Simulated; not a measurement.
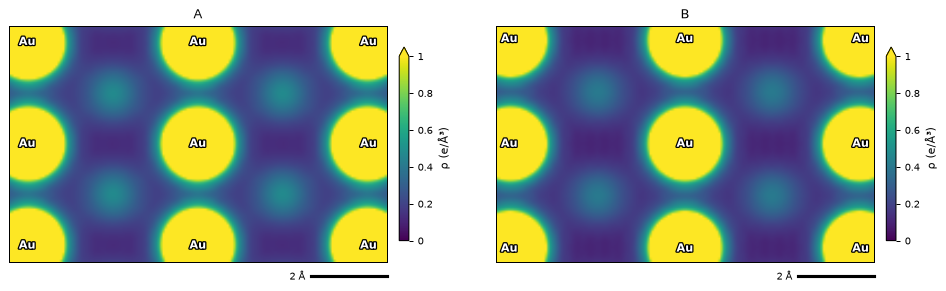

Au. The valence electron density of two cells that differ in size, on the (100) plane of each (indices in the axes of the calculation cell), at one length scale and on one colour scale: B has 17.2 Å³ an atom and A 15.8.

Computed with DFT, r2SCAN, plane waves (500 eV) with PAW, scalar-relativistic.

The density is the valence pseudo-density of a PAW calculation; it isn't the true density close to the nuclei.

The larger cell:

```cif
data_structure
_symmetry_space_group_name_H-M 'P 1'
_symmetry_Int_Tables_number 1
_cell_length_a 4.6397
_cell_length_b 4.6397
_cell_length_c 2.7681
_cell_angle_alpha 90.000
_cell_angle_beta 90.000
_cell_angle_gamma 120.000
_cell_volume 51.60
loop_
_atom_site_label
_atom_site_type_symbol
_atom_site_fract_x
_atom_site_fract_y
_atom_site_fract_z
_atom_site_occupancy
Au1 Au 0.00000 0.00000 0.00000 1
Au2 Au 0.33333 0.66667 0.50000 1
Au3 Au 0.66667 0.33333 0.50000 1
```

The smaller cell: a = 4.507 Å, b = 4.507 Å, c = 2.689 Å, α = 90.00°, β = 90.00°, γ = 120.00°.

Question: What changes from the larger cell to the smaller?

Answer: From the larger cell to the smaller, one Au–Au contact goes from 2.77 to 2.69 Å, and the density at its midpoint from 0.33 to 0.39 e/Å³; the pressure goes from 7 to 27 GPa.

Time and hardware: of two timed runs behind this (r2SCAN equation of state; inputs of 3 atoms), the shorter needed 27 s of wall time and the longer 32 s, on one thread of Intel Xeon Platinum 8259CL (Skylake/Cascade Lake). Launch command: `dft run input.yaml --threads 1 --pin off --max-ram 3584MiB --backend cpu --events-out ev --progress --plain --runs-dir out`. The hosts were shared with other jobs. The program was a development build.
